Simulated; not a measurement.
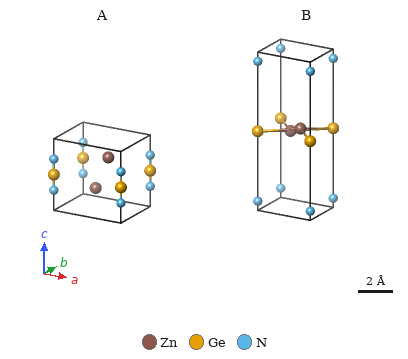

Two geometries of crystalline Zn2GeN2 (a generated structure, set up in P-3m1) (coarse preliminary run), drawn at one scale. One is the start of a relaxation, the other its converged end. Style: ball-and-stick. Shown: the cell of the calculation, slightly off an axis.

Method: DFT PBE, scalar-relativistic, plane waves, PAW. Settings: plane-wave cutoff 420 eV; k-point mesh 3 × 3 × 4; occupations gaussian; smearing width 0.1 eV; no spin polarisation; cell and atoms relaxed; force threshold 0.04 eV/Å; at most 70 steps.

Which geometry has the lower energy?

Answer. Structure B is the relaxed one. After 61 accepted moves (70 points after the start) the energy has fallen by 20918 meV per atom. Largest force component: 230 eV/Å at the start, 0.027 eV/Å at the end. The pressure goes from 178.35 to 0.05 GPa. The line search rejected the trial steps at points 9, 33, 62 of the run, counted from 0. At 6 points the geometry stayed and the basis and grid were re-selected for the new cell (energy shift of 71.5 meV per atom at most each time). The largest moves relative to the cell, 2.38 Å, are those of Zn atoms. Largest moves by element: Zn 2.38 Å, N 2.12 Å. Ge stays in place. The drawn cell changes as follows: a = b 5.835 → 4.566 Å (−21.8 %), c 4.293 → 9.491 Å (+121.1 %); the volume changes by +35.4 %. Near-neighbour distances that change, for instance: N–N 1.876 → 8.388 Å, Ge–N 0.938 → 4.194 Å, N–N 2.417 → 1.102 Å, Ge–Zn 3.580 → 2.653 Å. New near contacts form, among them: N–N (2.42 → 1.10 Å). Near contacts open, among them: Ge–N (0.94 → 4.19 Å). The space group stays P-3m1 (No. 164).

Timing: the PBE cell relaxation behind this (5 atoms in its input) took 9.2 min on one thread of Intel Xeon at 2.5 GHz (Skylake/Cascade Lake), with a peak memory of 0.46 GiB. The command was `dft run input.yaml --threads 1 --pin off --max-ram 2560MiB --backend cpu --events-out ev --progress --plain --runs-dir out`. The host was shared, so the time is rough. The program was a development build.
